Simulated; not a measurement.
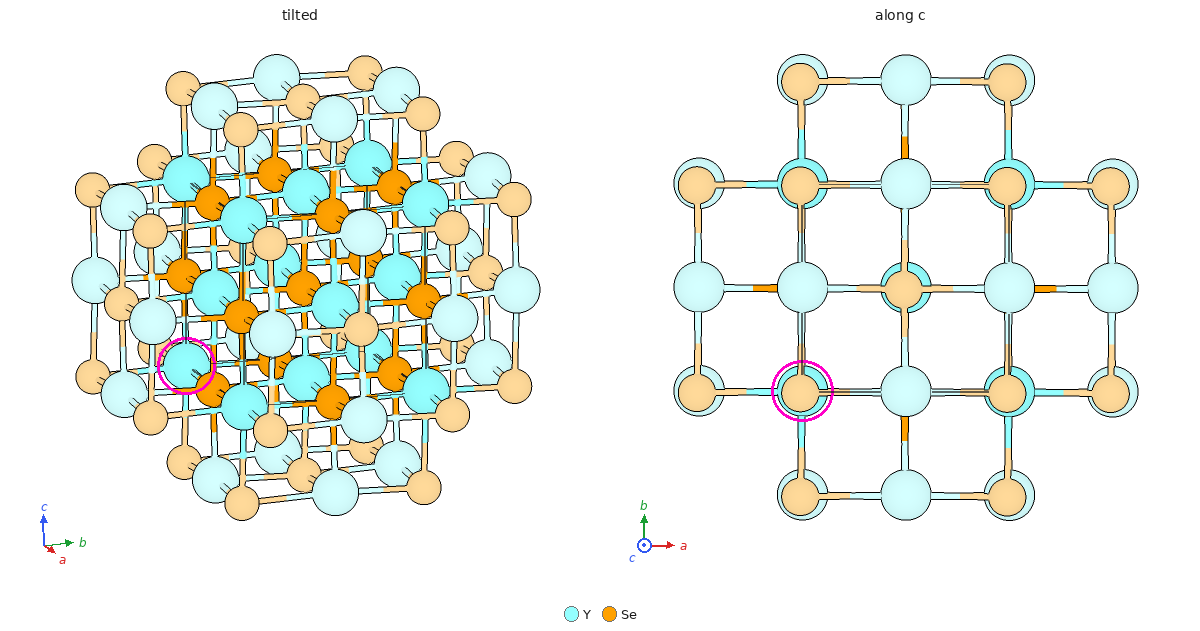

An orthographic ball-and-stick view of the structure, slightly off an axis and along the c axis. Thin lines show the drawn cell (a repeat of the simulation cell), with boundary atoms drawn in all their periodic places. Bonded neighbours in the next cells are drawn too, in fainter colours.

Lattice: a = 5.73 Å, b = 5.75 Å, c = 5.76 Å, α = 89.20°, β = 90.56°, γ = 90.15°.

**What ratio of elements does the structure have?**

YSe. The cell holds 4 Y, 4 Se, counting shared atoms by their share.

**Describe the circled atom and its bonds.**

It is an yttrium atom, bonded to six Se in a distorted octahedral arrangement at about 2.8 to 3.0 Å.

**Describe the coordination of Se.**

Each Se has six Y in a distorted octahedral arrangement at about 2.8 to 3.0 Å.

**Describe the connectivity.**

The bonds build a three-dimensional framework.

**From which higher-symmetry structure does this one deviate slightly?**

It is a distorted form of a face-centred cubic structure, space group Fm-3m (No. 225) within 0.45 Å: rock salt (NaCl type).

The cell started as a structure type known for this compound. The cell was then strained or its atoms displaced on purpose. It was run through an electronic-structure code as a DFT input.

At this level of theory the cell isn't at rest (force components up to 0.6 eV/Å), so its distances can differ from those at equilibrium, the more so the softer the solid.

Time and hardware: the PBE single point behind this (2 atoms in its input) took 24 s of wall time on 2 threads of Intel Xeon at 2.7 GHz, with a peak memory of 0.72 GiB. Command: `dft run input.yaml --threads 2 --pin off --max-ram 2662MiB --backend cpu --events-out ev --progress --plain --runs-dir out`. The host was shared, so the time is rough. The program was a development build.
